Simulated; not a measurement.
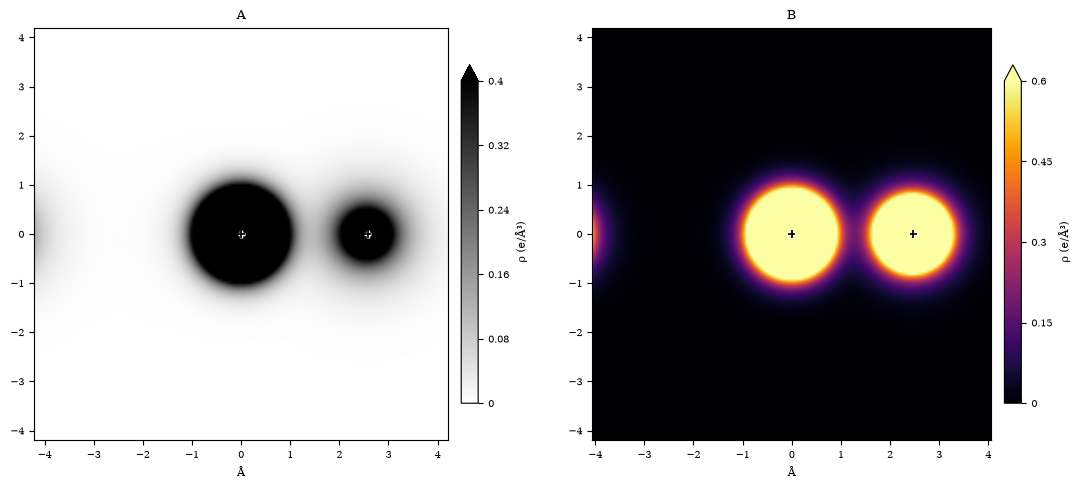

The valence electron density of 2 systems, each on a plane through atoms (crosses mark nuclei in the plane).

Level of theory: DFT, PBE, plane waves, PAW.

System 1: KH (slab), the (110) plane of the calculation cell, a cut from vacuum to vacuum. Started from the honeycomb monolayer prototype, which need not be the ambient phase.

```
CELL_PARAMETERS angstrom
4.45677 0.00000 0.00000
-2.22838 3.85967 0.00000
0.00000 0.00000 24.60000
ATOMIC_POSITIONS crystal
K 0.33333 0.66667 0.33333
H 0.66667 0.33333 0.33333
```

System 2: KF (slab), the (110) plane of the calculation cell, a cut from vacuum to vacuum. Started from the honeycomb monolayer prototype, which need not be the ambient phase.

### Which map belongs to which system?

Panel A is system 1, KH: the plane holds K and H. K–H (2.57 Å): ρ at the midpoint is about 0.13 e/Å³. Panel B is system 2, KF: the plane holds K and F. K–F (2.47 Å): the density is about 0.19 e/Å³ at the midpoint.

Time and hardware: of two timed runs behind this (inputs of 2 atoms), the shorter needed 9.1 s of wall time and the longer 32 s, on 2 threads of AMD EPYC 7R13 (Zen 3), plus one NVIDIA H100 GPU for one of the runs. The hosts were shared, and the program was a development build.
